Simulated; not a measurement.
**Two runs on HfO$_{2}$**

System: HfO$_{2}$ (3 atoms in the cell).
Method of run A: DFT, PBE, plane waves, PAW, no spin polarisation.

The structure was built on a prototype by a generator. The geometry comes from this level: r2SCAN (a point of a series of strains). Text and figures count atoms from 1; the logs count them from 0 in places.

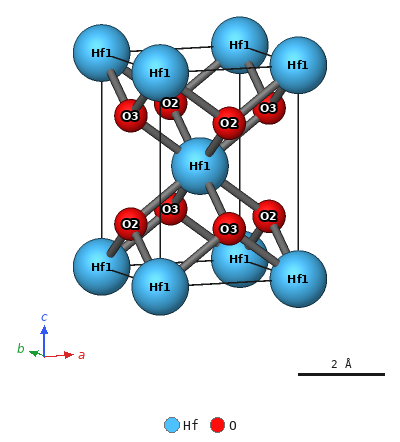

Fig. 1: The input geometry (ball-and-stick view of the cell 2 times as large as that of the calculation, set on its symmetry axes, seen slightly off an axis; atoms are numbered from 1 in the order of the input).

Input, run A:
```yaml
crystal:
  lattice:
    - [0.0593093254, 2.5291823192, 2.5291823192]
    - [2.5291823192, 0.0593093254, 2.5291823192]
    - [2.5884916446, 2.5884916446, 0.0]
  atoms:
    - { symbol: Hf, position: [0.0, 0.0, 0.0] }
    - { symbol: O, position: [0.2466624045, 0.2466624045, 0.2533375955] }
    - { symbol: O, position: [0.7533375955, 0.7533375955, 0.7466624045] }
kpoints:
  mp_grid: { grid: [8, 8, 8] }
  band_path:
    path:
      - [0.0, 0.0, 0.0]
      - [0.5, 0.0, 0.5]
      - [0.625, 0.25, 0.625]
      - [0.375, 0.375, 0.75]
      - [0.5, 0.5, 0.5]
      - [0.5, 0.25, 0.75]
      - [0.5, 0.5, 0.0]
    npoints: 1
hamiltonian:
  xc: pbe
scf:
  occupations: { method: fermi_dirac, width: 0.02 }
  n_extra_bands: 4
output:
  forces: true
  stress: true
  eigenvalues: true
```

Launched with:
```bash
dft run input.yaml --threads 4 --pin off --max-ram 3686MiB --backend cpu --events-out ev --progress --plain --runs-dir out
```

Hardware: 4 threads of an x86-64 CPU, shared host.

Output, shortened to warnings, some set-up lines, iterations and results (run A):
```
Basis set: ecut = 420 eV, 619 PW (Γ), exchange–correlation on 48×48×50 points (8 copies of the dense FFT grid, shifted against one another)
Symmetry: 8 space group operations
k-points: 95 of 512
Initial density: superposition of atomic densities (neutral atoms: chi_scale 0, normalization atom), corrected by the library's trained network
[...]
SCF iter   1: F=—  HF=-16861.378818 eV  |F-HF|=—  |Δ(HF+E_count)|=         —  Δρ=2.37e-3  dr2=1.23e-3  ethr=1.77e-3  ⟨swp⟩=5.1  Hψ=8252  notcnv=0
SCF iter   2: F=—  HF=-16861.379764 eV  |F-HF|=—  |Δ(HF+E_count)|=   9.46e-4  Δρ=1.72e-3  dr2=6.35e-4  ethr=3.23e-6  ⟨swp⟩=2.0  Hψ=4876  notcnv=0
SCF iter   3: F=—  HF=-16861.379737 eV  |F-HF|=—  |Δ(HF+E_count)|=   2.72e-5  Δρ=7.11e-4  dr2=6.55e-5  ethr=1.67e-6  ⟨swp⟩=2.0  Hψ=3435  notcnv=0
SCF iter   4: F=—  HF=-16861.379924 eV  |F-HF|=—  |Δ(HF+E_count)|=   1.87e-4  Δρ=9.61e-5  dr2=2.00e-6  ethr=1.72e-7  ⟨swp⟩=2.0  Hψ=3753  notcnv=0
SCF iter   5: F=—  HF=-16861.379924 eV  |F-HF|=—  |Δ(HF+E_count)|=   8.22e-7  Δρ=4.61e-5  dr2=4.51e-7  ethr=5.25e-9  ⟨swp⟩=2.1  Hψ=3814  notcnv=0
SCF iter   6: F=-16861.379924 eV  HF=-16861.379924 eV  |F-HF|=3.06e-9  |Δ(HF+E_count)|=   3.41e-8  Δρ=1.68e-5  dr2=3.85e-8  ethr=2.63e-10  ⟨swp⟩=3.4  Hψ=9909  notcnv=0
SCF 1 converged in 6 iterations: F = -16861.379924 eV  dr2 = 3.85e-8
NSCF: frozen V_eff on 7 k-points
SCF converged after 6 iterations
Free energy (F): -16861.379924 eV
Harris-Foulkes:  -16861.379924 eV  (|F-HF|=3.06e-9)
Internal energy: -16861.379924 eV  (E = F + TS)
E sigma→0 (E₀):  -16861.379924 eV
Fermi energy:    18.111787 eV
--- Per-component energies (eV) ---
  E_band       = 59.824708
  E_kinetic    = 773.048561
  E_local      = -5715.594179  (includes V_loc(G=0)·N_el)
  E_nonlocal   = -1147.120637
  E_hartree    = 2625.040479
  E_xc         = -448.193401
  E_vxc        = -455.420612  (∫ρ·V_xc dr)
  E_paw        = -7242.941914  (= ΣΔE_a)
  E_vpaw       = 1354.817425  (= ΣTr[D̂ρ^β])
  E_aug_tail   = 0.004985  (compensation charges beyond the density's cutoff)
  E_ewald      = -5705.623818
  E_smearing   = -0.000000  (= −TS)
  E_closure    = 0.000000  (closes the sum)
  Σ components = -16861.379924   (vs F -16861.379924, Δ=0.00e0)
--- Forces (eV/Å), atoms counted from 1 ---
  atom   1  Hf    -0.00000000     0.00000000    -0.00000000
  atom   2  O     -0.00000000     0.00000000    -0.03431715
  atom   3  O      0.00000000    -0.00000000     0.03431715
  max |Σ_I F_I| component: 6.94e-18 eV/Å
--- Stress (GPa, compression-positive) ---
        6.317684      -3.446781       0.000000
       -3.446781       6.317684      -0.000000
        0.000000      -0.000000       6.270865
  P = ⅓ Tr σ = 6.3021 GPa (63.021 kbar)
```

The input of run B differs as follows (lines with − go, lines with + come):
```diff
-  xc: pbe
+  xc: r2scan
-  occupations: { method: fermi_dirac, width: 0.02 }
+  occupations: { method: fixed }
+  write_density: true
+  write_potential: true
+  elf: true
+  volumetric_format: npy
```

What does this change do to the results?

The total energies belong to different methods, so their difference says nothing on which is more stable or more accurate. The gap on the mesh goes from 3.80 to 4.31 eV. The pressure goes from 6.30 to 0.34 GPa. The largest force goes from 0.034 to 0.000 eV/Å. The functional changes from PBE to r2SCAN. The SCF takes 7 iterations against 6. The default cutoff goes from 420 to 500 eV with the change. The plane waves at Γ go from 619 to 841.

Output, shortened to warnings, some set-up lines, iterations and results (run B):
```
Basis set: ecut = 500 eV, 841 PW (Γ), exchange–correlation on 108×108×108 points (64 copies of the dense FFT grid, shifted against one another)
Symmetry: 8 space group operations
k-points: 95 of 512
Initial density: superposition of atomic densities (neutral atoms: chi_scale 0, normalization atom), corrected by the library's trained network
[...]
SCF iter   1: F=—  HF=-16876.112005 eV  |F-HF|=—  |Δ(HF+E_count)|=         —  Δρ=1.17e-2  dr2=4.02e-2  dr2_τ=2.27e-1  ethr=1.77e-3  ⟨swp⟩=4.0  Hψ=7215  notcnv=0  defer=177
SCF iter   2: F=—  HF=-16876.173675 eV  |F-HF|=—  |Δ(HF+E_count)|=   6.17e-2  Δρ=6.06e-3  dr2=3.54e-3  dr2_τ=2.43e-3  ethr=1.06e-4  ⟨swp⟩=2.0  Hψ=4940  notcnv=0  defer=190
SCF iter   3: F=—  HF=-16876.173794 eV  |F-HF|=—  |Δ(HF+E_count)|=   1.20e-4  Δρ=2.49e-3  dr2=8.88e-4  dr2_τ=1.34e-4  ethr=9.30e-6  ⟨swp⟩=2.0  Hψ=3795  notcnv=0  defer=190
SCF iter   4: F=—  HF=-16876.174084 eV  |F-HF|=—  |Δ(HF+E_count)|=   2.89e-4  Δρ=1.29e-3  dr2=3.42e-4  dr2_τ=5.95e-5  ethr=2.34e-6  ⟨swp⟩=2.0  Hψ=4039  notcnv=0  defer=190
SCF iter   5: F=—  HF=-16876.173973 eV  |F-HF|=—  |Δ(HF+E_count)|=   1.11e-4  Δρ=2.62e-4  dr2=1.90e-5  dr2_τ=1.51e-6  ethr=9.00e-7  ⟨swp⟩=2.0  Hψ=3494  notcnv=0  defer=119
SCF iter   6: F=—  HF=-16876.173970 eV  |F-HF|=—  |Δ(HF+E_count)|=   2.83e-6  Δρ=7.64e-5  dr2=1.74e-6  dr2_τ=1.58e-7  ethr=4.99e-8  ⟨swp⟩=2.0  Hψ=3591  notcnv=0
SCF iter   7: F=-16876.173970 eV  HF=-16876.173970 eV  |F-HF|=1.28e-8  |Δ(HF+E_count)|=   1.64e-7  Δρ=1.28e-5  dr2=3.50e-8  dr2_τ=3.36e-9  ethr=2.63e-10  ⟨swp⟩=8.5  Hψ=16436  …
SCF 1 converged in 7 iterations: F = -16876.173970 eV  dr2 = 3.50e-8
NSCF: frozen V_eff on 7 k-points
SCF converged after 7 iterations
Free energy (F): -16876.173970 eV
Harris-Foulkes:  -16876.173970 eV  (|F-HF|=1.28e-8)
Internal energy: -16876.173970 eV  (E = F + TS)
E sigma→0 (E₀):  -16876.173970 eV
Fermi energy:    15.843598 eV
--- Per-component energies (eV) ---
  E_band       = 31.243653
  E_kinetic    = 775.034852
  E_local      = -5717.805918  (includes V_loc(G=0)·N_el)
  E_nonlocal   = -1152.522603
  E_hartree    = 2626.766134
  E_xc         = -431.148252
  E_vxc        = -505.387222  (∫ρ·V_xc dr)
  E_paw        = -7271.134225  (= ΣΔE_a)
  E_vpaw       = 1350.849110  (= ΣTr[D̂ρ^β])
  E_aug_tail   = 0.002220  (compensation charges beyond the density's cutoff)
  E_vtau       = 27.536355  (kinetic-family band-sum trace: ∫τ·v_τ [+ j·A + Jᵃ·Aᵃ] dr)
  E_ewald      = -5705.623818
  E_core_change = 0.257640  (= ΣΔE_core)
  E_smearing   = -0.000000  (= −TS)
  E_closure    = 0.000000  (closes the sum)
  Σ components = -16876.173970   (vs F -16876.173970, Δ=0.00e0)
--- Forces (eV/Å), atoms counted from 1 ---
  atom   1  Hf     0.00000000     0.00000000     0.00000000
  atom   2  O     -0.00000000     0.00000000    -0.00026229
  atom   3  O      0.00000000    -0.00000000     0.00026229
  max |Σ_I F_I| component: 4.34e-19 eV/Å
--- Stress (GPa, compression-positive) ---
        0.361716      -3.530038       0.000000
       -3.530038       0.361716      -0.000000
        0.000000      -0.000000       0.298904
  P = ⅓ Tr σ = 0.3408 GPa (3.408 kbar)
```

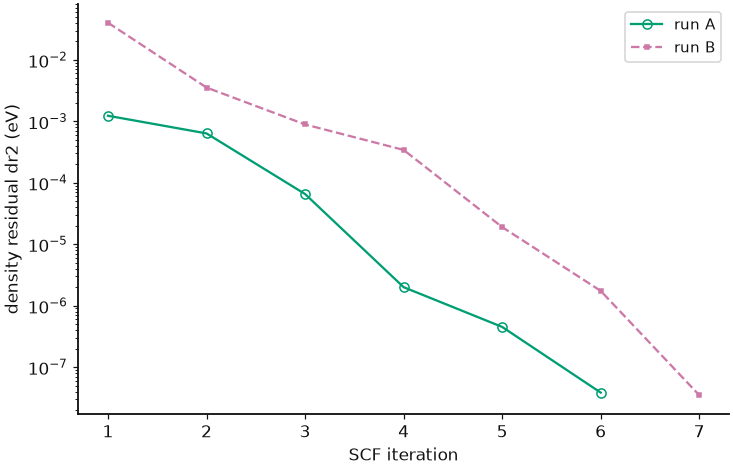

Fig. 2: Convergence of the two runs: density residual dr2 against the SCF iteration. Run A takes 6 iterations in all, and run B takes 7.

The two runs side by side:

| quantity | run A | run B |
| --- | --- | --- |
| outcome | converged | converged |
| free energy per atom (eV) | −5620.4600 | −5625.3913 |
| gap on the mesh (eV) | 3.80 | 4.31 |
| pressure (GPa) | 6.30 | 0.34 |
| largest force (eV/Å) | 0.034 | 0.000 |
| SCF iterations | 6 | 7 |
| irreducible k-points | 95 | 95 |
| plane waves at Γ | 619 | 841 |
| wall time (shared host) | 6.1 s | 13 s |

For both runs: Spin–orbit coupling is left out, which matters for Hf. For run A: The cell is under a pressure of 6.3 GPa at this level, so it is not at its volume of zero pressure.
